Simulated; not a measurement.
System: Ru, space group Fm-3m (No. 225) (one of a set of cubic test structures, which need not be the stable phase).

How it was computed, with a development build: equation of state of a cubic crystal from periodic Kohn-Sham density functional theory without spin, third-order Birch-Murnaghan fit to the free energies; pressure corrected for the finite basis. Level: r2SCAN.

structure type fcc; atoms in cell 1; space group number 225; lattice centring face-centred primitive; k mesh 15×15×15; occupation method Fermi–Dirac; occupation width 0.1 eV; wave cutoff 990 eV; datasets hand-made PAW; density tolerance 1e−09 eV; bands 12; density cutoff ratio 6; search for lower states default; xc grid level 2.

Predict the energy above the lowest point against volume. The volume takes the values 12.73, 13.15, 13.56, 13.98, 14.39 Å³/atom.

A third-order Birch–Murnaghan fit gives V0 = 13.57 Å³/atom, B0 = 330 GPa and B′ = 4.8. The energy above the lowest point is 59.6 meV/atom at volume 12.73 Å³/atom and 46.5 meV/atom at 14.39 Å³/atom; the lowest computed point is at volume 13.56 Å³/atom (0.0 meV/atom), and no other minimum shows among the points.

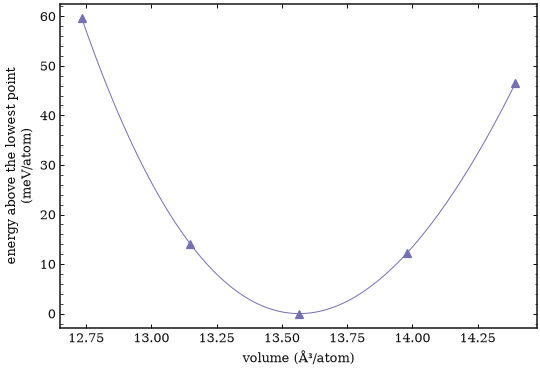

Keep in mind: cubic model structure, not the ambient form; modest k-mesh, values are not fully converged in k.
